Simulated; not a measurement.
# What a change does: single-point calculation on SiC

System: SiC (Cmcm, 4 atoms in the cell).
Method of the first run: DFT r2SCAN, scalar-relativistic, plane waves, PAW, spin-polarised.

The structure was made by swapping elements on the sites of another compound; it need not be a known phase. Text and figures count atoms from 1; the logs count them from 0 in places.

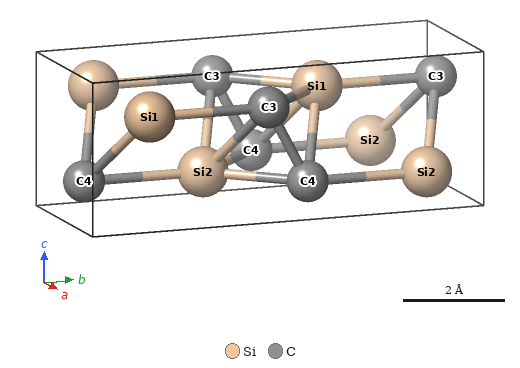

Figure 1. The input geometry (ball-and-stick view of the cell 2 times as large as that of the calculation, set on its symmetry axes, seen slightly off an axis; atoms are numbered from 1 in the order of the input). Near neighbours in the crystal (not all of them lie inside the picture): Si has 7 C at 2.27 to 2.53 Å; C has 2 C at 1.77 Å and 7 Si at 2.27 to 2.53 Å.

Input file, the first run:
```yaml
crystal:
  lattice:
    - [1.5746186512, -4.1546525898, 0.0]
    - [1.5746186512, 4.1546525898, 0.0]
    - [0.0, 0.0, 3.127958672]
  atoms:
    - { symbol: Si, position: [0.854, 0.146, 0.75] }
    - { symbol: Si, position: [0.146, 0.854, 0.25] }
    - { symbol: C, position: [0.55, 0.45, 0.75], spin: 1.0 }
    - { symbol: C, position: [0.45, 0.55, 0.25], spin: 1.0 }
basis:
  ecutwfc: 500
kpoints:
  mp_grid: { grid: [6, 6, 6] }
hamiltonian:
  xc: r2scan
scf:
  occupations: { method: gaussian, width: 0.1 }
  lower_state_search: "off"
output:
  forces: true
  stress: true
  eigenvalues: true
  populations: true
magnetization:
  spin_polarized: true
```

Command:
```bash
dft run input.yaml --threads 1 --pin off --max-ram 3072MiB --backend cpu --events-out ev --progress --plain --runs-dir out
```

Hardware: 1 thread of Arm Neoverse V2, 24 GiB of memory available, shared host.

Output, shortened to warnings, some set-up lines, iterations and results (the first run):
```
WARN: the starting moments were not kept: the SCF closed with an absolute magnetisation of 4.1e-6 μB, where they sum to 2 μB in size (2 sites). That is at most 0.1 of that sum. Measured as dr2_m measures the in/out step, that magnetisation stands 2.1e-12 eV from none, at or under the dr2_threshold of 1.0e-7 eV: it is no larger than a step whose dr2_m would equal this threshold. The system may …
Basis set: ecut = 500 eV, 1021 PW (Γ), exchange–correlation on 144×144×96 points (64 copies of the dense FFT grid, shifted against one another)
Symmetry: 8 space group operations
k-points: 52 of 216
Initial density: superposition of atomic densities (chi_scale 0.1, normalization cell)
[...]
SCF iter   1: F=-1770.810447 eV  HF=-1772.417280 eV  |F-HF|=1.61e0  |Δ(HF+E_count)|=         —  Δρ=5.21e-2 (↑2.37e-2 ↓5.21e-2)  dr2=2.80e0  dr2_τ=6.31e-2  dr2_m=2.62e-1  …
SCF iter   2: F=-1771.839373 eV  HF=-1772.233485 eV  |F-HF|=3.94e-1  |Δ(HF+E_count)|=   1.84e-1  Δρ=3.64e-2 (↑1.85e-2 ↓3.64e-2)  dr2=1.02e0  dr2_τ=4.13e-3  dr2_m=1.79e-1  …
SCF iter   3: F=-1772.368350 eV  HF=-1772.192266 eV  |F-HF|=1.76e-1  |Δ(HF+E_count)|=   4.12e-2  Δρ=2.14e-2 (↑2.14e-2 ↓1.87e-2)  dr2=4.41e-2  dr2_τ=5.30e-3  dr2_m=1.35e-1  …
SCF iter   4: F=-1772.405522 eV  HF=-1772.291018 eV  |F-HF|=1.15e-1  |Δ(HF+E_count)|=   9.88e-2  Δρ=1.59e-2 (↑1.58e-2 ↓1.59e-2)  dr2=4.14e-3  dr2_τ=6.36e-4  dr2_m=9.31e-2  …
SCF iter   5: F=-1772.425188 eV  HF=-1772.350706 eV  |F-HF|=7.45e-2  |Δ(HF+E_count)|=   5.97e-2  Δρ=1.29e-2 (↑1.29e-2 ↓1.28e-2)  dr2=7.78e-4  dr2_τ=3.73e-4  dr2_m=6.17e-2  …
[... 10 lines ...]
SCF iter  16: F=-1772.460985 eV  HF=-1772.460985 eV  |F-HF|=1.35e-8  |Δ(HF+E_count)|=   1.46e-7  Δρ=2.15e-6 (↑2.15e-6 ↓1.63e-6)  dr2=7.92e-10  dr2_τ=2.06e-11  dr2_m=9.18e-10  …
SCF iter  17: F=-1772.460985 eV  HF=-1772.460985 eV  |F-HF|=3.57e-9  |Δ(HF+E_count)|=   1.47e-8  Δρ=8.69e-7 (↑8.15e-7 ↓8.69e-7)  dr2=2.69e-10  dr2_τ=6.70e-12  dr2_m=1.41e-10  …
SCF iter  18: F=-1772.460985 eV  HF=-1772.460985 eV  |F-HF|=7.49e-10  |Δ(HF+E_count)|=   3.42e-9  Δρ=4.44e-7 (↑3.11e-7 ↓4.44e-7)  dr2=5.51e-11  dr2_τ=5.42e-13  dr2_m=2.45e-11 …
SCF iter  19: F=-1772.460985 eV  HF=-1772.460985 eV  |F-HF|=3.30e-11  |Δ(HF+E_count)|=  8.20e-10  Δρ=1.48e-7 (↑8.50e-8 ↓1.48e-7)  dr2=3.79e-12  dr2_τ=6.84e-14  dr2_m=3.29e-12 …
SCF 1 converged in 19 iterations: F = -1772.460985 eV  dr2 = 3.79e-12
this state was not tested for a lower state beside it, because the mixer in use, unlike msr1, does not test its closes by its own steps (another_mixer; see scf.mixing.algorithm and scf.lower_state_search)
SCF converged after 19 iterations
Magnetization: 0.0000 μB (8.0000 up, 8.0000 down)
Absolute magnetization: 0.0000 μB (∫|ρ↑−ρ↓|, with the PAW one-centre terms)
Spin contamination: 0.0000 ħ² per cell (⟨S²⟩ above its minimum at these occupations)
Per-site moments (μB) at R_I (Å): [(-5.845989965070615e-8, 0.9344594976219843), (-5.845989966686601e-8, 0.9344594976219843), (-3.871314856764143e-7, 0.7305416796206843), (-3.871314856789459e-7, 0.7305416796206843)]
Free energy (F): -1772.460985 eV
Harris-Foulkes:  -1772.460985 eV  (|F-HF|=3.30e-11)
Internal energy: -1772.455918 eV  (E = F + TS)
E sigma→0 (E₀):  -1772.458451 eV
Entropy (-TS):   -0.005067 eV (-1.267 meV/atom)
Fermi energy:    11.663618 eV
--- Per-component energies (eV) ---
  E_band       = 67.657778
  E_kinetic    = 250.097427
  E_local      = -164.784991  (includes V_loc(G=0)·N_el)
  E_nonlocal   = 102.785585
  E_hartree    = 56.068109
  E_xc         = -196.966585
  E_vxc        = -231.747658  (∫ρ·V_xc dr)
  E_paw        = -1236.220980  (= ΣΔE_a)
  E_vpaw       = -13.089115  (= ΣTr[D̂ρ^β])
  E_aug_tail   = 0.000015  (compensation charges beyond the density's cutoff)
  E_vtau       = 12.260299  (kinetic-family band-sum trace: ∫τ·v_τ [+ j·A + Jᵃ·Aᵃ] dr)
  E_ewald      = -583.232084
  E_core_change = -0.202413  (= ΣΔE_core)
  E_smearing   = -0.005067  (= −TS)
  E_closure    = -0.000000  (closes the sum)
  Σ components = -1772.460985   (vs F -1772.460985, Δ=0.00e0)
--- Forces (eV/Å), atoms counted from 1 ---
  atom   1  Si     0.00000000     0.77908081     0.00000000
  atom   2  Si    -0.00000000    -0.77908081    -0.00000000
  atom   3  C     -0.00000000     0.47312262     0.00000000
  atom   4  C      0.00000000    -0.47312262    -0.00000000
  max |Σ_I F_I| component: 1.11e-16 eV/Å
--- Stress (GPa, compression-positive) ---
       -6.037051       0.000000      -0.000000
        0.000000      15.377829       0.000000
       -0.000000       0.000000      -9.167052
  P = ⅓ Tr σ = 0.0579 GPa (0.579 kbar)
--- Löwdin populations: 4 sites ---
  site symbol       q [e]    m [muB]
     0     Si      3.3912     0.0000
     1     Si      3.3912     0.0000
     2      C      4.4603    -0.0000
     3      C      4.4603    -0.0000
  spilling = 0.018568 (of n_electrons = 16.000000)
```

For the second run the input was changed thus:
```diff
-    - { symbol: C, position: [0.55, 0.45, 0.75], spin: 1.0 }
-    - { symbol: C, position: [0.45, 0.55, 0.25], spin: 1.0 }
+    - { symbol: C, position: [0.55, 0.45, 0.75] }
+    - { symbol: C, position: [0.45, 0.55, 0.25] }
-  populations: true
-magnetization:
-  spin_polarized: true
```

What does this change do to the results?

The energy is the same within 0.01 meV per atom. The SCF takes 7 iterations against 19. On the same kind of shared host the second run took about 0.21 times as long. The two runs start from different initial densities, which also moves the count.

Output, shortened to warnings, some set-up lines, iterations and results (the second run):
```
Basis set: ecut = 500 eV, 1021 PW (Γ), exchange–correlation on 144×144×96 points (64 copies of the dense FFT grid, shifted against one another)
Symmetry: 8 space group operations
k-points: 52 of 216
Initial density: superposition of atomic densities (neutral atoms: chi_scale 0, normalization atom), corrected by the library's trained network
[...]
SCF iter   1: F=-1772.447616 eV  HF=-1772.406483 eV  |F-HF|=4.11e-2  |Δ(HF+E_count)|=         —  Δρ=8.28e-3  dr2=2.57e-2  dr2_τ=7.47e-2  ethr=1.77e-3  ⟨swp⟩=5.4  Hψ=4156  …
SCF iter   2: F=-1772.458562 eV  HF=-1772.461369 eV  |F-HF|=2.81e-3  |Δ(HF+E_count)|=   5.49e-2  Δρ=4.77e-3  dr2=8.89e-3  dr2_τ=1.71e-4  ethr=1.60e-4  ⟨swp⟩=2.1  Hψ=1839  …
SCF iter   3: F=-1772.459022 eV  HF=-1772.462013 eV  |F-HF|=2.99e-3  |Δ(HF+E_count)|=   6.44e-4  Δρ=2.75e-3  dr2=4.24e-3  dr2_τ=2.75e-4  ethr=5.56e-5  ⟨swp⟩=2.0  Hψ=1210  …
SCF iter   4: F=-1772.460951 eV  HF=-1772.460908 eV  |F-HF|=4.27e-5  |Δ(HF+E_count)|=   1.10e-3  Δρ=4.81e-4  dr2=8.48e-5  dr2_τ=2.16e-6  ethr=2.65e-5  ⟨swp⟩=2.4  Hψ=1168  …
SCF iter   5: F=-1772.460982 eV  HF=-1772.460973 eV  |F-HF|=9.66e-6  |Δ(HF+E_count)|=   6.41e-5  Δρ=1.51e-4  dr2=6.28e-6  dr2_τ=5.89e-8  ethr=5.30e-7  ⟨swp⟩=2.1  Hψ=973  …
SCF iter   6: F=-1772.460985 eV  HF=-1772.460985 eV  |F-HF|=1.41e-7  |Δ(HF+E_count)|=   1.22e-5  Δρ=1.98e-5  dr2=3.65e-7  dr2_τ=4.88e-9  ethr=3.92e-8  ⟨swp⟩=2.0  Hψ=1017  …
SCF iter   7: F=-1772.460985 eV  HF=-1772.460985 eV  |F-HF|=1.88e-8  |Δ(HF+E_count)|=   3.78e-8  Δρ=8.55e-6  dr2=4.41e-8  dr2_τ=8.78e-10  ethr=6.25e-10  ⟨swp⟩=6.6  Hψ=3217  …
SCF 1 converged in 7 iterations: F = -1772.460985 eV  dr2 = 4.41e-8
SCF converged after 7 iterations
Free energy (F): -1772.460985 eV
Harris-Foulkes:  -1772.460985 eV  (|F-HF|=1.88e-8)
Internal energy: -1772.455917 eV  (E = F + TS)
E sigma→0 (E₀):  -1772.458451 eV
Entropy (-TS):   -0.005068 eV (-1.267 meV/atom)
Fermi energy:    11.663606 eV
--- Per-component energies (eV) ---
  E_band       = 67.657051
  E_kinetic    = 250.098572
  E_local      = -164.787966  (includes V_loc(G=0)·N_el)
  E_nonlocal   = 102.785869
  E_hartree    = 56.069949
  E_xc         = -196.966776
  E_vxc        = -231.747962  (∫ρ·V_xc dr)
  E_paw        = -1236.221082  (= ΣΔE_a)
  E_vpaw       = -13.089182  (= ΣTr[D̂ρ^β])
  E_aug_tail   = 0.000015  (compensation charges beyond the density's cutoff)
  E_vtau       = 12.260330  (kinetic-family band-sum trace: ∫τ·v_τ [+ j·A + Jᵃ·Aᵃ] dr)
  E_ewald      = -583.232084
  E_core_change = -0.202413  (= ΣΔE_core)
  E_smearing   = -0.005068  (= −TS)
  E_closure    = 0.000000  (closes the sum)
  Σ components = -1772.460985   (vs F -1772.460985, Δ=0.00e0)
--- Forces (eV/Å), atoms counted from 1 ---
  atom   1  Si     0.00000000     0.77893077     0.00000000
  atom   2  Si    -0.00000000    -0.77893077    -0.00000000
  atom   3  C     -0.00000000     0.47306548     0.00000000
  atom   4  C      0.00000000    -0.47306548    -0.00000000
  max |Σ_I F_I| component: 2.22e-16 eV/Å
--- Stress (GPa, compression-positive) ---
       -6.037042       0.000000      -0.000000
        0.000000      15.378180       0.000000
       -0.000000       0.000000      -9.167972
  P = ⅓ Tr σ = 0.0577 GPa (0.577 kbar)
```

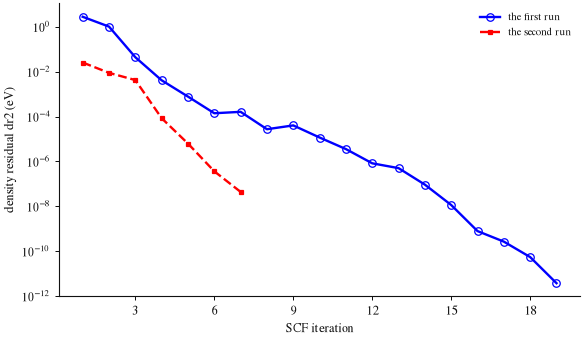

Figure 2. Convergence of the two runs: density residual dr2 against the SCF iteration. The first run takes 19 iterations in all, and the second run takes 7.

The two runs side by side:

```csv
quantity,the first run,the second run
outcome,converged,converged
free energy per atom (eV),−443.1152,−443.1152
"energy per atom, smearing taken to zero (eV)",−443.1146,−443.1146
gap on the mesh (eV),0.00,0.00
net moment of the cell (μB),0.00,–
absolute moment of the cell (μB),0.00,–
pressure (GPa),0.06,0.06
largest force (eV/Å),0.779,0.779
SCF iterations,19,7
irreducible k-points,52,52
plane waves at Γ,1021,1021
wall time (shared host),23 s,4.9 s
```

For the first run: The electronic state found may not be the lowest one. Warnings: starting moments were lost or changed; no lower state was ruled out.
